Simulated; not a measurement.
**Single-point calculation of TmH₂ (part 1 of 4)**

TmH₂ (Fm-3m, 12 atoms in the cell), computed with DFT PBE+U, spin-orbit coupling, plane waves, PAW, Ueff = 6 eV on Tm f.

The run did not end well. It belongs to a series of runs on one base structure; here: one propagation vector, transverse. Figures and captions count atoms from 1; the log counts them from 0 in places.

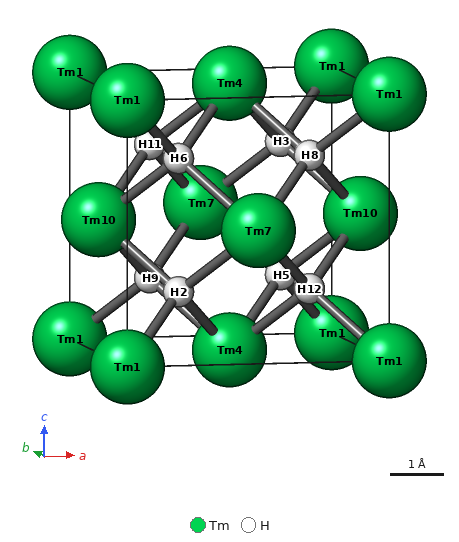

The input geometry (ball-and-stick view of the cell of the calculation, seen slightly off an axis; atoms are numbered from 1 in the order of the input). An atom can appear more than once, as a periodic image. Near neighbours in the periodic cell (some may lie outside the picture): Tm has 8 H at 2.20 Å; H has 4 Tm at 2.20 Å.

## Input file
```yaml
crystal:
  lattice:
    - [5.0900073464, 0.0, 0.0]
    - [0.0, 5.0900073464, 0.0]
    - [0.0, 0.0, 5.0900073464]
  atoms:
    - { symbol: Tm, position: [0.0, 0.0, 0.0], spin: 2.0, spin_axis: [1.0, 0.0, 0.0] }
    - { symbol: H, position: [0.25, 0.25, 0.25] }
    - { symbol: H, position: [0.75, 0.75, 0.75] }
    - { symbol: Tm, position: [0.5, 0.5, 0.0], spin: 2.0, spin_axis: [1.0, 0.0, 0.0] }
    - { symbol: H, position: [0.75, 0.75, 0.25] }
    - { symbol: H, position: [0.25, 0.25, 0.75] }
    - { symbol: Tm, position: [0.5, 0.0, 0.5], spin: 2.0, spin_axis: [-1.0, 0.0, 0.0] }
    - { symbol: H, position: [0.75, 0.25, 0.75] }
    - { symbol: H, position: [0.25, 0.75, 0.25] }
    - { symbol: Tm, position: [0.0, 0.5, 0.5], spin: 2.0, spin_axis: [-1.0, 0.0, 0.0] }
    - { symbol: H, position: [0.25, 0.75, 0.75] }
    - { symbol: H, position: [0.75, 0.25, 0.25] }
basis:
  ecutwfc: 420
  ecutrho_ratio: 4
kpoints:
  mp_grid: { grid: [4, 4, 4] }
hamiltonian:
  xc: pbe
  hubbard: { sites: [{ species: Tm, l: f, u_eff: 6.0 }] }
scf:
  occupations: { method: gaussian, width: 0.05 }
  lower_state_search: "off"
output:
  forces: true
  stress: true
  eigenvalues: true
  populations: true
  hubbard: { sites: [{ species: Tm, l: f }] }
magnetization:
  noncollinear: true
  spin_orbit: true
```

Run on 8 threads of Arm Neoverse N1, 112 GiB of memory available, shared host.

Launch command:
```bash
dft run input.yaml --threads 8 --pin off --max-ram 15360MiB --backend cpu --events-out ev --progress --plain --runs-dir out
```

## The program's output
```
Warning: output.stress: scf.convergence.dr2_threshold = 1e-7 eV (the SCF's general default) is looser than the 1.2e-9 eV advised for a printed stress (1e-10 eV for each atom of the cell: 12). What an SCF threshold leaves in a stress goes as its square root, and in the free energy as the threshold itself, and one threshold admits the most on a small cell: of the crystals measured, under no hybrid functional and no lock of the moments, on runs that ended without the residual-converged pass, on stresses that held no estimate of that error, the worst erred by over 100 MPa in a component at 1e-7 eV an atom and by under 5 at 1e-10. Set scf.convergence.dr2_threshold to 1.2e-9 eV or tighter. The threshold is an SCF's pass mark: one that does not reach it within its budget of iterations ends unconverged, or closes short of it on a stop that the run arms, and scf.convergence.dr2_threshold's page says what that costs each kind of run
Tm: projections on atomic orbitals take those of the free atom [Kr 4d10] 4f13 5s2 5p6 5d0 6s2, of charge +0.00 (hamiltonian.pseudopotentials.projection_atoms); the dataset's partial waves leave at most 2.3e-4 of an orbital's norm unspanned inside its sphere
H: projections on atomic orbitals take those of the free atom 1s1, of charge +0.00 (hamiltonian.pseudopotentials.projection_atoms); the dataset's partial waves leave at most 5.8e-14 of an orbital's norm unspanned inside its sphere
Engine: dft, aarch64-unknown-linux-gnu
Pseudopotentials: kind: paw_fr
Pseudopotential: Tm, paw_fr, valence charge 23, recommended cutoff 420 eV (normal), Tm.paw#standard-fr
Pseudopotential: H, paw_fr, valence charge 1, recommended cutoff 420 eV (normal), H.paw#standard-fr
Functional definition: PBE
  parameter kappa = 0.804
  parameter beta = 0.06672455060314922
  exchange = pbe_x(kappa = kappa, mu = beta*pi^2/3)
  correlation = pbe_c(beta = beta)
Crystal: 12 atoms, lattice volume = 131.873 Å³
Basis set: ecut = 420 eV, 2553 PW (Γ), exchange–correlation on 72×72×72 points (8 copies of the dense FFT grid, shifted against one another)
Bands: 124, of which v1, the nominal top of the filled ones, is band 100 counted from 1 (99 counted from 0)
Symmetry: 16 space group operations + 16 with time reversal
Magnetic group: BNS 64.480 (UNI 578), of the structure as read, at distance tolerance 5.1e-5 Å
k-points: 27 of 64
Projection manifold: j_resolved (fully-relativistic pseudo-atomic orbitals)
Non-local potential: Tm, projectors of the file, l = 0: 3, l = 1: 4, l = 2: 4, l = 3: 6
Non-local potential: H, projectors of the file, l = 0: 2, l = 1: 2
PAW form: soft (Blöchl's): semilocal exchange-correlation on the pseudo side does not see the compensation charge
PAW one-centre angular grid: Tm, 590 points (default); XC on 64 Gauss nodes
PAW one-centre angular grid: H, 110 points (default); XC on 64 Gauss nodes
Initial density: superposition of atomic densities (chi_scale 0.1, normalization cell, long waves kept (reshape's long-wave potential 0.00 eV rms))
Starting moments: Σ|m| = 8 μB on 4 of 12 sites
Initial wavefunctions: pseudopotential atomic-orbital guess
Functional: x = pbe(κ = 0.804, μ = 0.2195149727645171), c = pbe(β = 0.06672455060314922)
```

Run time: the PBE+U single point with spin-orbit coupling behind this (12 atoms in its input) was stopped at its time limit after 15 min of wall time on 8 threads of Arm Neoverse N1. The machine was shared with other jobs. The program was a development build.
